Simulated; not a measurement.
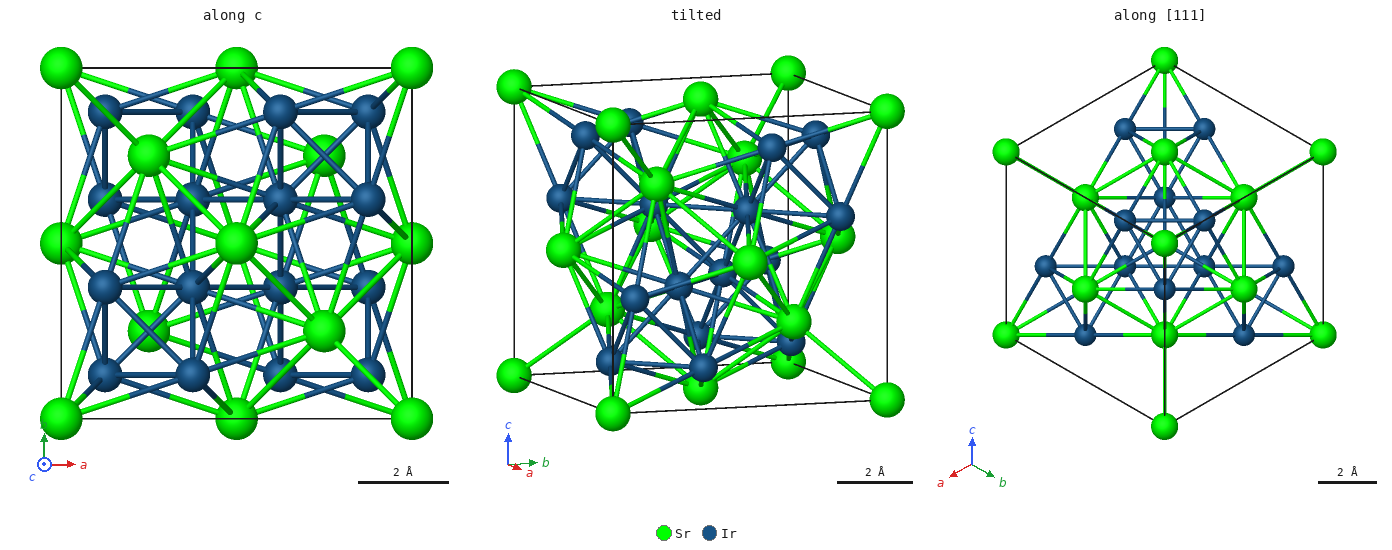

Ball-and-stick representation of a periodic structure, projected along the c axis, slightly off an axis and along [111]. The edges of the conventional unit cell are marked.

Cell: a = 7.795 Å, b = 7.795 Å, c = 7.795 Å, α = 90.00°, β = 90.00°, γ = 90.00°.

Pairs joined by sticks: Ir–Ir up to 3.09 Å, Ir–Sr up to 3.62 Å, Sr–Sr up to 3.70 Å (cut-off distances).

**Work out the formula from the picture.**

SrIr$_{2}$. The cell holds 8 Sr, 16 Ir, counting shared atoms by their share.

**Identify the Bravais lattice.**

Face-centred cubic.

**Name the space group.**

Fd-3m (No. 227), with Sr on 8a and Ir on 16d.

**Identify the structure type.**

Cubic Laves phase (C15, MgCu₂ type).

**What is the coordination of Ir?**

Each Ir has six Sr and six Ir (about 3.2 Å to Sr, 2.8 Å to Ir).

**What is the topology of the bonding, in broad terms?**

The bonds build a three-dimensional framework.

Source of the structure: a structure type known for this compound. The cell was then strained or its atoms displaced on purpose. It was the input of a calculation with the program.

At this level of theory the run's own cell isn't at rest (stretched, at -6 GPa), so its distances can differ from those at equilibrium, the more so the softer the solid.

The r2SCAN single point behind this (6 atoms in its input) took 3 s of wall time on 4 threads of Intel Xeon Platinum 8488C (Sapphire Rapids), with a peak memory of 0.93 GiB. The command was `dft run input.yaml --threads 4 --pin off --max-ram 7168MiB --backend cpu --events-out ev --progress --plain --runs-dir out`. The host was shared with other jobs. The program was a development build.
